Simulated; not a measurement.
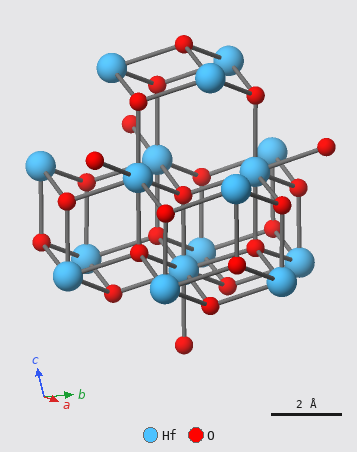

Starting structure of a crystal of Hf8O13 (a generated structure, set up in P1) (coarse preliminary run). Style: ball-and-stick. Shown: the atoms within 5.0 Å of the atom that moves most (axes of the larger cell on standard axes (2 times the calculation's cell)), slightly off an axis.

Case: 3 of 16 O atoms taken out at random.

The calculation used DFT PBE, scalar-relativistic, plane waves, PAW.

The input:
```yaml
crystal:
  lattice:
    - [-5.0976115218, 5.0976115218, 0.0]
    - [-5.0976115218, 0.0, 5.0976115218]
    - [0.0, 5.0976115218, 5.0976115218]
  atoms:
    - { symbol: Hf, position: [0.0013101572, 0.0039141651, 0.4996721193] }
    - { symbol: Hf, position: [0.495500635, 0.0014487729, 0.5055734219] }
    - { symbol: Hf, position: [0.9977437328, 0.5015413864, 0.5041073224] }
    - { symbol: Hf, position: [0.9996839795, 0.9979471693, 0.0010512964] }
    - { symbol: Hf, position: [0.4962457874, 0.4994729573, 0.5030287218] }
    - { symbol: Hf, position: [0.5011195358, 0.0004119434, 0.0010842767] }
    - { symbol: Hf, position: [0.0011561675, 0.5012548445, 0.9975845749] }
    - { symbol: Hf, position: [0.4993911644, 0.5059848335, 0.9944987568] }
    - { symbol: O, position: [0.3764861018, 0.8756753456, 0.3764697465] }
    - { symbol: O, position: [0.8749447213, 0.3765402478, 0.3721999471] }
    - { symbol: O, position: [0.8740376093, 0.8781676571, 0.8658154984] }
    - { symbol: O, position: [0.3758430622, 0.8832318923, 0.8681722889] }
    - { symbol: O, position: [0.3755436871, 0.3700683518, 0.8777452006] }
    - { symbol: O, position: [0.6243312369, 0.6251737537, 0.1233402168] }
    - { symbol: O, position: [0.1298816817, 0.6264472847, 0.1241405354] }
    - { symbol: O, position: [0.6232660327, 0.1224519961, 0.1290302688] }
    - { symbol: O, position: [0.6247379453, 0.6228438231, 0.6264215411] }
    - { symbol: O, position: [0.1295967416, 0.1211492114, 0.1270124057] }
    - { symbol: O, position: [0.121528585, 0.6276989444, 0.6247681924] }
    - { symbol: O, position: [0.6232018593, 0.1295317517, 0.6270474514] }
    - { symbol: O, position: [0.1204686876, 0.1271537897, 0.6290152065] }
  symmetry: { detect: false }
basis:
  ecutwfc: 420
kpoints:
  mp_grid: { grid: [2, 2, 2], shift: [0.5, 0.5, 0.5] }
hamiltonian:
  xc: pbe
scf:
  occupations: { method: gaussian, width: 0.1 }
  lower_state_search: "off"
output:
  forces: true
  stress: true
  eigenvalues: true
relax:
  adjacent_minimum: "off"
  f_tol: 0.04
  max_steps: 50
  cell: { stress_tol: 0.3 }
```

Run as
```bash
dft run input.yaml --threads 4 --pin off --max-ram 9216MiB --backend cpu --events-out ev --progress --plain --runs-dir out
```

Q: What does the optimiser find from here?

A: After 11 accepted moves (13 points after the start) the energy has fallen by 78.9 meV per atom. The largest force component goes from 0.93 to 0.023 eV/Å. Pressure: −3.79 GPa at the start and 0.06 GPa at the end. The line search rejected the trial step at point 7 of the run, counted from 0. The SCF was repeated once at an unchanged geometry on a basis and grid sized afresh for the cell, which shifted the energy by 0.6 meV per atom at most. The atom that moves furthest relative to the cell is O16 (0.64 Å roughly along [1 0 3]). By element the largest moves are O 0.64 Å, Hf 0.28 Å. The drawn cell changes as follows: a 12.487 → 12.174 Å (−2.5 %), b 7.209 → 7.234 Å (+0.3 %), c 7.209 → 7.256 Å (+0.7 %), α 90.0° → 88.4°, β 125.3° → 124.0°, γ 90.0° → 92.6°; the volume changes by −0.1 %. Near-neighbour distances that change, for instance: Hf7–O15 2.240 → 3.188 Å, Hf6–O16 2.191 → 3.078 Å, Hf1–O11 2.156 → 2.720 Å, Hf2–O21 2.208 → 2.699 Å. Near contacts open, among them: Hf6–O16 (2.19 → 3.08 Å), Hf7–O15 (2.24 → 3.19 Å). Bond angles that change, for instance: O16–Hf4–O18 109.8° → 87.0°, O14–Hf8–O15 108.9° → 86.4°, O14–Hf8–O16 108.2° → 86.2°. The space group stays P1 (No. 1).

The structure at the end:

```
Hf O
1.0
    -5.21494    5.07173    0.14974
    -5.20214    0.16254    5.05587
    -0.02783    5.19363    5.19057
Hf O
8 13
Cartesian
  -0.0827 2.5287 2.5540
  -7.8969 5.3478 7.6414
  -7.8047 7.7193 5.2279
  -5.2282 5.3023 10.1774
  -5.2535 5.1711 5.1254
  -7.7204 7.7883 10.2212
  -7.7181 10.1636 7.6915
  -5.2679 7.7259 7.7197
  -6.8492 3.9316 6.4092
  -6.8328 6.3460 3.8911
  -8.8107 9.2731 9.2644
  -6.7090 6.5030 8.9541
  -3.6504 6.6497 6.6138
  -6.1798 3.8646 3.8357
  -4.2284 1.8031 4.2120
  -4.3123 4.1831 1.7318
  -6.2575 6.5056 6.3928
  -1.0024 1.2120 1.2541
  -4.1896 4.0320 6.4851
  -4.1397 6.4263 3.9324
  -0.9556 3.6991 4.0173
```

After the run, drawn alike:

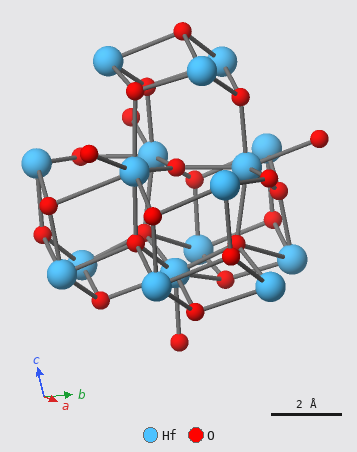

Run time: the PBE cell relaxation behind this (21 atoms in its input) took 2 min (wall time) on 4 threads of Arm Neoverse V2, with a peak memory of 1.1 GiB. The host was shared, and the program was a development build.
